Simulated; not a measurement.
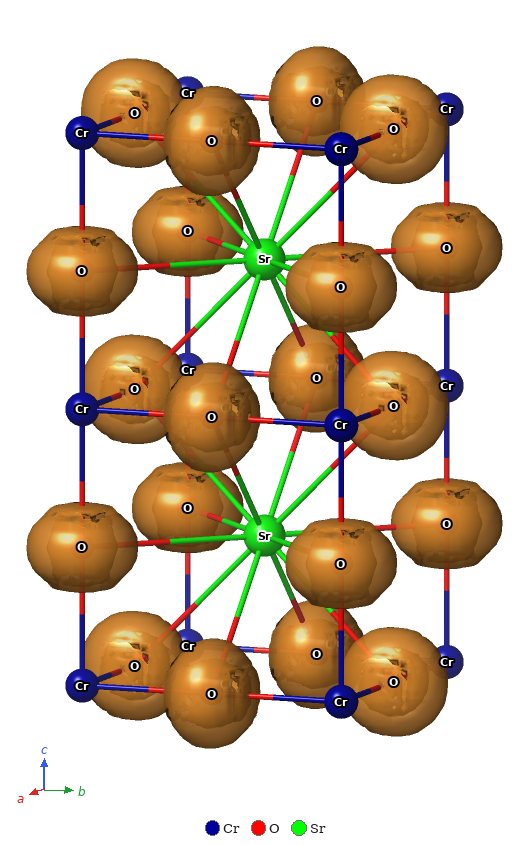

The picture shows: SrCrO3. Isosurface of the ELF at 0.8 (orange), seen slightly off an axis. Core shells are left out. Sticks mark near contacts.

Space group Pm-3m; built by placing these elements on a known structure type; computed pressure about −10 GPa in this cell; not the lowest SCF solution found, which lies 4 meV/atom lower; site moments Cr: +1.8 μB (×2) in one cell of 10 atoms (parallel moments (a ferromagnetic arrangement) in this solution); spin-polarised.

These are results of DFT, PAW plane waves, r2SCAN, not measurements.

In a PAW calculation such maps are meaningful between the atoms, not at the nuclei.

```xyz
10
Lattice="3.8910 0.0000 0.0000 0.0000 3.8910 0.0000 0.0000 0.0000 7.7821" Properties=species:S:1:pos:R:3 pbc="T T T"
Cr    0.0000    0.0000    0.0000
Cr    0.0000    0.0000    3.8910
O     1.9455    0.0000    0.0000
O     1.9455    0.0000    3.8910
O     0.0000    1.9455    0.0000
O     0.0000    1.9455    3.8910
O     0.0000    0.0000    1.9455
O     0.0000    0.0000    5.8365
Sr    1.9455    1.9455    1.9455
Sr    1.9455    1.9455    5.8365
```

What do the ELF domains correspond to?

The ELF exceeds this value in six regions wrapped around O (the valence shell of each), counted in one cell of 10 atoms. Any copies at cell faces, edges or corners count once. Profiles from the grid: Cr–O (1.95 Å): the ELF peaks at about 0.80 in the valence shell of O, 0.6 Å from its nucleus, and is about 0.20 at the midpoint: no localised pair shows between them. Sr–O (2.75 Å): the ELF is about 0.05 at the midpoint; no localised pair shows between them.

Time and hardware: the run behind this (10 atoms in its input) needed 96 s of wall time on 2 threads (processor not recorded). The program was a development build.
